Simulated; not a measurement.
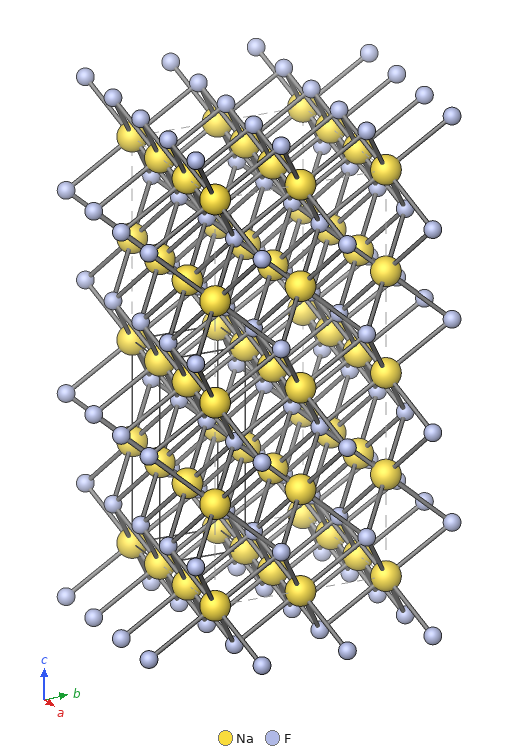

View slightly off an axis, drawn as a ball-and-stick model. The simulation cell (solid box) is repeated to 3×2×2 cells. Some neighbours outside the box are added.

This input was run:
```yaml
crystal:
  lattice:
    - [3.160348411, 0.0, 0.0]
    - [-1.5801742055, 2.7369420088, 0.0]
    - [0.0, 0.0, 5.5419910632]
  atoms:
    - { symbol: Na, position: [0.0, 0.0, 0.0] }
    - { symbol: Na, position: [0.0, 0.0, 0.5] }
    - { symbol: F, position: [0.3333333333, 0.6666666667, 0.25] }
    - { symbol: F, position: [0.6666666667, 0.3333333333, 0.75] }
kpoints:
  mp_grid: { grid: [12, 12, 6] }
  band_path:
    path:
      - [0.0, 0.0, 0.0]
      - [0.5, 0.0, 0.0]
      - [0.3333333333, 0.3333333333, 0.0]
      - [0.0, 0.0, 0.5]
      - [0.5, 0.0, 0.5]
      - [0.3333333333, 0.3333333333, 0.5]
    npoints: 1
hamiltonian:
  xc: r2scan
  dispersion: rvv10
scf:
  occupations: { method: fermi_dirac, width: 0.03 }
  n_extra_bands: 5
output:
  forces: true
  stress: true
  eigenvalues: true
```
Run as:
```sh
dft run input.yaml --threads 2 --pin off --max-ram 2211MiB --backend cpu --events-out ev --progress --plain --runs-dir out
```

Computational set-up: unnamed code, DFT, r2SCAN+rVV10, plane waves, PAW, a plane-wave cutoff of 500 eV, a 12×12×6 sampling of the Brillouin zone, Fermi-Dirac smearing of 0.03 eV, no spin polarisation.

### How large a gap does the method give, if there is one?

An insulator at this level, with a gap of 7.19 eV, direct.

### What is the computed pressure?

The computed pressure is 0.0 GPa, close to zero.

The initial geometry was a structure type filled with these elements by a generator (whether the compound takes this form wasn't checked). Earlier steps of the study may have refined or changed the cell and positions. It went into a calculation with the program.

Cost: the r2SCAN+rVV10 single point behind this (4 atoms in its input) took 13 s of wall time on 2 threads of Intel Xeon at 2.5 GHz (Skylake/Cascade Lake), with a peak memory of 0.55 GiB. The host was shared, so the time is rough. The program was a development build.
